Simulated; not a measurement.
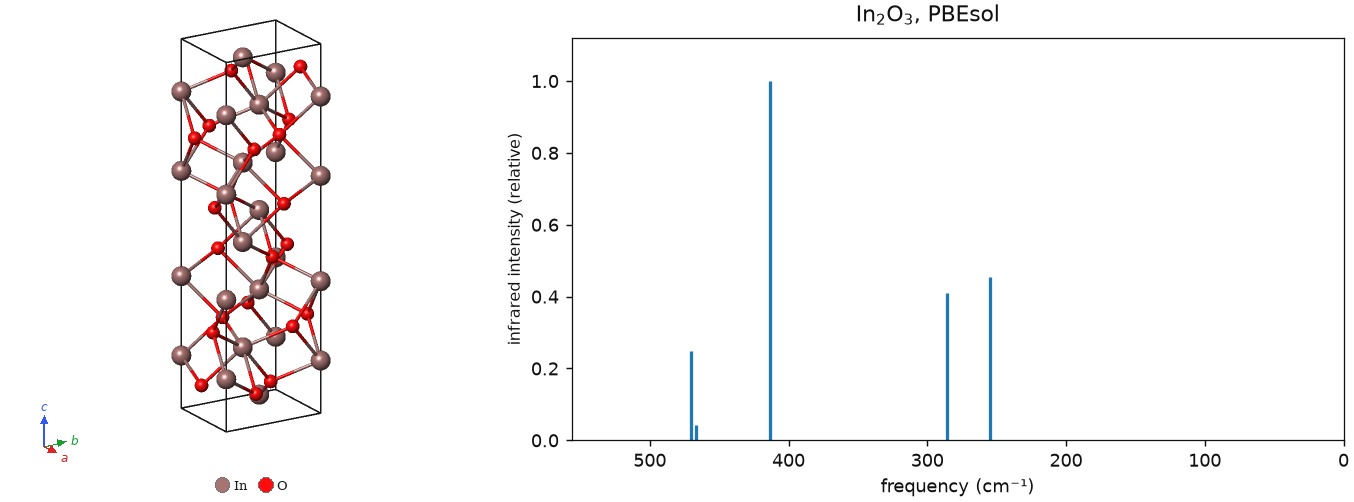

Plotted: infrared spectrum of the zone-centre phonons for In₂O₃, space group R-3c (No. 167) (cell built by us, not taken from a database). The spectrum is scaled to its strongest line. These are zero-field (TO) frequencies; inactive modes don't show. The conventional cell is drawn beside the plot.

The given structure:
```xyz
10
Lattice="2.7562 1.5913 4.8455 -2.7562 1.5913 4.8455 0.0000 -3.1826 4.8455" Properties=species:S:1:pos:R:3 pbc="T T T"
In    0.0000    0.0000   12.4644
In    0.0000    0.0000    5.1961
In    0.0000    0.0000    2.0721
In    0.0000    0.0000    9.3404
O     1.1253   -1.5913    6.0569
O    -1.9408   -0.1788    6.0569
O    -1.1253    1.5913    8.4797
O    -0.8155   -1.7702    8.4797
O     1.9408    0.1788    8.4797
O     0.8155    1.7702    6.0569
```

Computed with an electronic-structure code: perturbation theory at the zone centre of a relaxed insulator, optical modes (intensities summed over a level), dielectric tensors and Born charges, a negative frequency is imaginary, spin-unpolarised plane waves. Level: PBEsol.

periodic directions 3; potentials PAW; wave cutoff 420 eV; k mesh 6×6×6.

> Which are the strongest infrared lines?

The strongest infrared line is at 413.0 cm⁻¹, followed by 254.7 (46 % of it), 285.9 (41 % of it) and 470.0 (25 % of it).

Keep in mind: response not fully shown to be converged on the k mesh.

Run time: the PBEsol phonon run behind this took 5.3 min (wall time) on 4 threads of Arm Neoverse V2, with a peak memory of 3.4 GiB. Launch command: `dft run input.yaml --threads 4 --pin off --max-ram 7372MiB --backend cpu --events-out ev --progress --plain --runs-dir out`. The host was shared, and the program was a development build.
